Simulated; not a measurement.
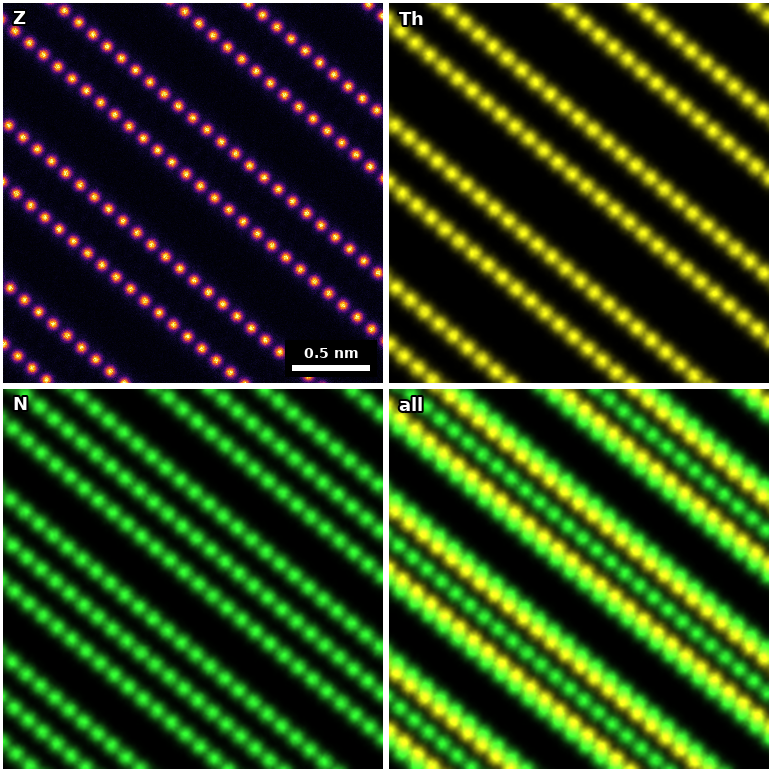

A crystal along [310]. Panel Z: Simulation: incoherent imaging, intensity Z^1.6 per atom, probe width 0.54 Å, thin sample. The probe carries 25 % of its weight in a tail 2.5 times as wide. Shot noise was added. The other panels are simulated element maps (the number of atoms of one element along the beam, blurred by 0.9 Å, with counting noise; each on its own scale, no channelling); the last overlays them.

Which columns does each element occupy?

Answer. The projected cell (1.22 × 8.15 Å, 93°) holds 5 columns: 3 of N and 2 of Th. No column is shared by two of the mapped elements. The brightest columns of the Z-contrast image hold Th.

The crystal is Th₂N₃ (R-3m, No. 166). Atomic positions: coordinates from a relaxation at fixed volume with the program, DFT PBEsol, scalar-relativistic, plane waves, PAW; the starting structure was generated, so it need not be a known form of this composition.

The PBEsol fixed-volume relaxation behind this (5 atoms in its input) took 28 s of wall time on 4 threads (processor not recorded). The program was a development build.
